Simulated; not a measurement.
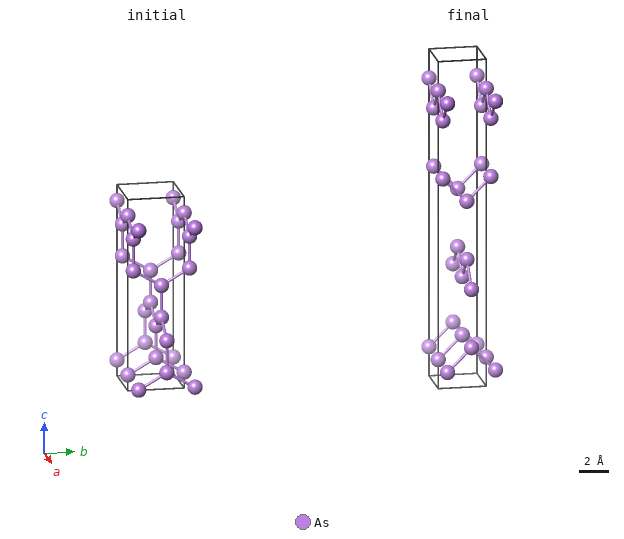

The structure of crystalline As (a generated structure, set up in I4_1/amd) (coarse preliminary run) before (left) and after (right) a relaxation, at one scale.

Style: ball-and-stick. Shown: the conventional cell (2 times the calculation's cell), repeated 2 × 1 × 1 with one cell outlined, slightly off an axis. Lengths and directions refer to the drawn axes.

Level of theory: DFT PBE, scalar-relativistic, plane waves, PAW. Set-up: plane-wave cutoff 420 eV; k-point mesh 6 × 6 × 6; occupations gaussian; smearing width 0.1 eV; no spin polarisation; cell and atoms relaxed; force threshold 0.04 eV/Å; at most 70 steps.

Describe what moved and what it gained.

Answer. The largest moves relative to the cell, 0.13 Å, are those of As atoms. The drawn cell changes as follows: a = b 3.957 → 3.375 Å (−14.7 %), c 13.709 → 23.440 Å (+71.0 %); the volume changes by +24.3 %. Some distances before and after: As–As 2.285 → 4.174 Å, As–As 2.285 → 2.385 Å. Near contacts open: As–As (2.28 → 4.17 Å). Bond angles that change, for instance: As–As–As 120.0° → 90.1°. The space group stays I4_1/amd (No. 141). The energy falls by 549 meV per atom in 19 accepted moves (23 points after the start). Largest force component: 0.54 eV/Å at the start, 0.0026 eV/Å at the end. Pressure: 15.04 GPa at the start and 0.17 GPa at the end. The line search rejected the trial step at point 16 of the run, counted from 0. At 3 points the geometry stayed and the basis and grid were re-selected for the new cell (energy shift of 30.8 meV per atom at most each time). The run took 2.3 min on 1 thread of Arm Neoverse V2, on a shared host, peak memory 0.42 GiB.
